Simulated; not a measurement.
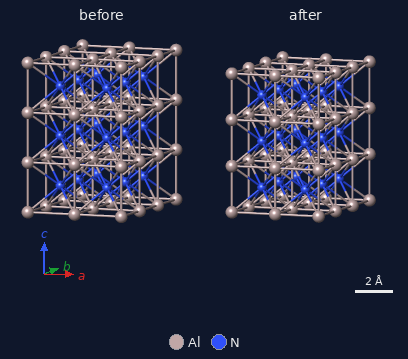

The structure of crystalline AlN (built on the caesium chloride_221 type) (coarse preliminary run) before (left) and after (right) a relaxation, at one scale.

Style: ball-and-stick. Shown: the cell of the calculation, repeated 2 × 3 × 3 with one cell outlined, slightly off an axis.

Case: caesium chloride type (Pm-3m, No. 221).

These are results of an electronic-structure code, DFT r2SCAN, scalar-relativistic, plane waves, PAW, not measurements.

Input file:
```yaml
crystal:
  lattice:
    - [2.7836137326, 0.0, 0.0]
    - [0.0, 2.7836137326, 0.0]
    - [0.0, 0.0, 2.7836137326]
  atoms:
    - { symbol: Al, position: [0.0, 0.0, 0.0] }
    - { symbol: "N", position: [0.5, 0.5, 0.5] }
basis:
  ecutwfc: 500
kpoints:
  mp_grid: { grid: [6, 6, 6] }
hamiltonian:
  xc: r2scan
scf:
  occupations: { method: gaussian, width: 0.1 }
  lower_state_search: "off"
output:
  forces: true
  stress: true
  eigenvalues: true
relax:
  adjacent_minimum: "off"
  f_tol: 0.04
  max_steps: 70
  cell: { stress_tol: 0.4 }
```

Command:
```bash
dft run input.yaml --threads 1 --pin off --max-ram 3072MiB --backend cpu --events-out ev --progress --plain --runs-dir out
```

Q: Describe what moved and what it gained.

A: No atom moves by more than 0.005 Å relative to the cell. The volume changes by −20.0 %, with a = b = c 2.784 → 2.584 Å (−7.2 %). Among the contacts that change: Al1–Al1 2.784 → 2.584 Å, Al1–N2 2.411 → 2.238 Å. The space group stays Pm-3m (No. 221). Over 4 accepted moves (5 points after the start) the energy falls by 0.497 eV per cell of the calculation. All forces vanish by symmetry, so only the cell relaxes. Pressure: −30.42 GPa at the start and 0.02 GPa at the end. At 1 point the geometry stayed and the basis and grid were re-selected for the new cell (energy shift of 1.6 meV per cell of the calculation at most each time). Cost: 6.5 s on 1 thread of Arm Neoverse V2, with other jobs on the host, peak memory 0.32 GiB.

Limits of the set-up: the k-point mesh may be coarse for a cell with partly filled bands.
